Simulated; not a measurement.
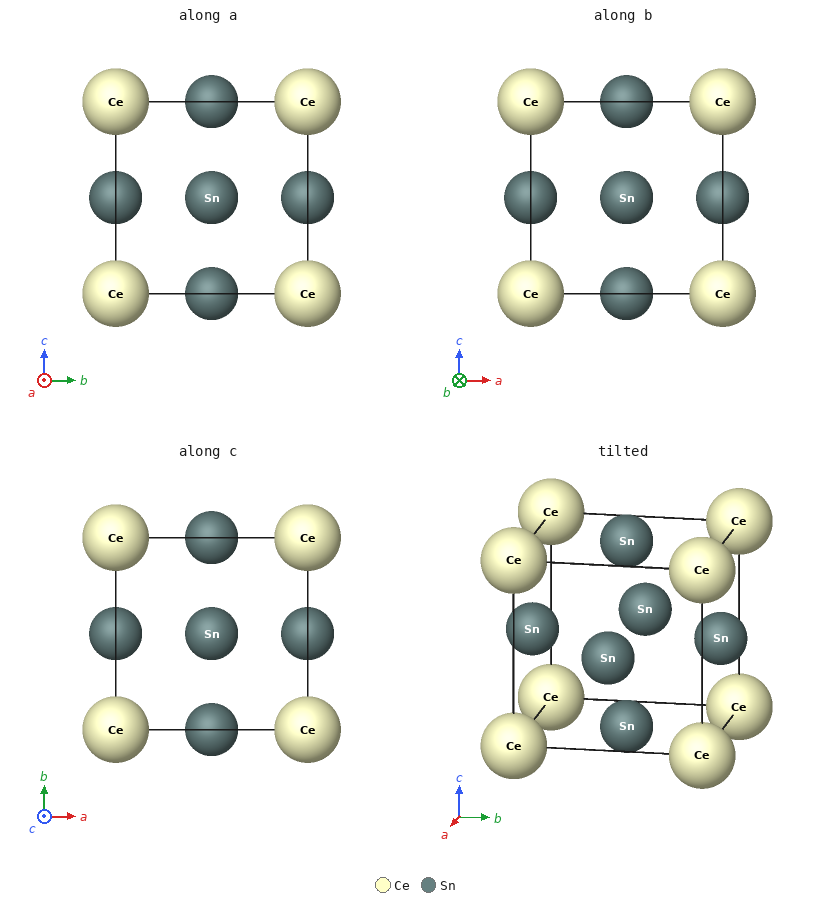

A spheres-only rendering, viewed along the a axis, along the b axis, along the c axis and slightly off an axis. The edges of the conventional unit cell are marked.

Lattice parameters: a = 4.7110 Å, b = 4.7110 Å, c = 4.7110 Å, α = 90.000°, β = 90.000°, γ = 90.000°.

> Express the structure as a CIF in P1 with every atom of the cell.

```cif
data_structure
_symmetry_space_group_name_H-M 'P 1'
_symmetry_Int_Tables_number 1
_cell_length_a 4.7110
_cell_length_b 4.7110
_cell_length_c 4.7110
_cell_angle_alpha 90.000
_cell_angle_beta 90.000
_cell_angle_gamma 90.000
_cell_volume 104.55
loop_
_atom_site_label
_atom_site_type_symbol
_atom_site_fract_x
_atom_site_fract_y
_atom_site_fract_z
_atom_site_occupancy
Ce1 Ce 0.0000 0.0000 0.0000 1
Sn1 Sn 0.0000 0.5000 0.5000 1
Sn2 Sn 0.5000 0.5000 0.0000 1
Sn3 Sn 0.5000 0.0000 0.5000 1
```

Its origin is a structure type known for this compound. Earlier steps of the study, as a rule a relaxation of our own, may have changed the cell and positions, so they can lie some per cent off the listed ones. The program was used for an electronic-structure calculation on it.

At this level of theory the run's own cell isn't at rest (compressed, at 4 GPa), so its distances can differ from those at equilibrium, the more so the softer the solid.

Timing: the PBE+U single point behind this (4 atoms in its input) took 5.9 s of wall time on 4 threads of Arm Neoverse V1, with a peak memory of 0.56 GiB. Command: `dft run input.yaml --threads 4 --pin off --max-ram 9216MiB --backend cpu --events-out ev --progress --plain --runs-dir out`. The host was shared with other jobs. The program was a development build.
